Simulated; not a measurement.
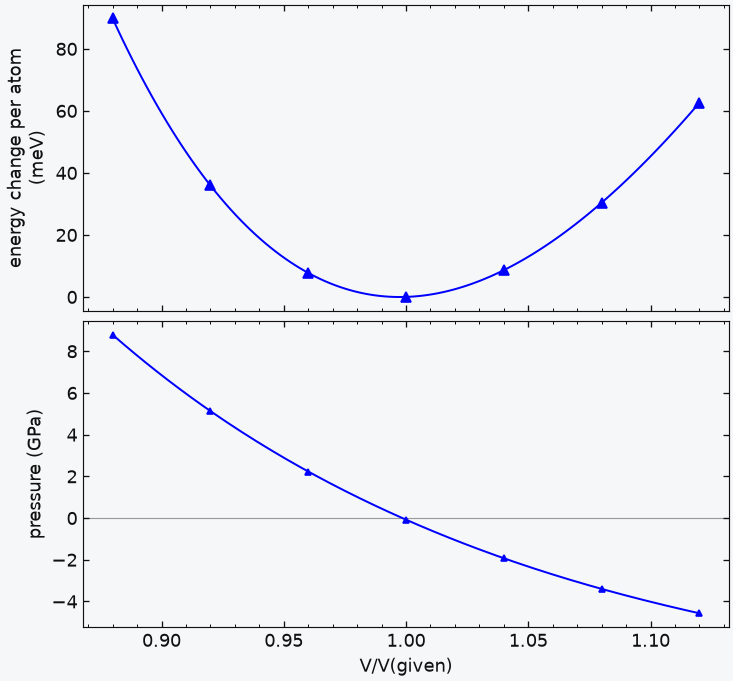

The picture above shows the energy change per atom and pressure against V/V(given) for Bi, space group P6_3/mmc (No. 194).

Cell as given: a = 3.525 Å, b = 3.525 Å, c = 11.789 Å, α = 90.00°, β = 90.00°, γ = 120.00°; 4 atoms.

Calculation: plane-wave DFT, scalar-relativistic PAW made under PBE with cores redone for the functional, no dispersion; the given relaxed cell is scaled uniformly, energy at zero smearing counts from the unscaled cell, pressure at the given Fermi-Dirac smearing is positive in compression. Level: PBE, no spin polarisation.

wave cutoff 420 eV; smearing width 0.1 eV; k mesh 12×12×3.

V(given) is 31.72 Å³/atom.

Q: Give the fitted equation-of-state parameters.

A: A third-order Birch–Murnaghan fit gives V0 = 31.64 Å³/atom, B0 = 52.1 GPa and B′ = 4.5.

Q: Read off the course of the pressure.

A: It falls from 8.79 GPa at V/V(given) 0.88 to −4.57 GPa at 1.12, and changes sign near 1.00.

The computed values:

```
V/V(given)  energy change per atom (meV)  pressure (GPa)
      0.88                         89.80            8.79
      0.92                         35.95            5.13
      0.96                          7.75            2.23
      1.00                          0.00           -0.08
      1.04                          8.64           -1.93
      1.08                         30.40           -3.40
      1.12                         62.64           -4.57
```

Cost: 7 timed runs behind this (PBE equation of state; inputs of 4 atoms) took 13 to 26 s of wall time each (median 19 s), on one thread of Intel Xeon Platinum 8259CL (Skylake/Cascade Lake). Launch command: `dft run input.yaml --threads 1 --pin off --max-ram 3584MiB --backend cpu --events-out ev --progress --plain --runs-dir out`. The hosts were shared, so the times are rough. The program was a development build.
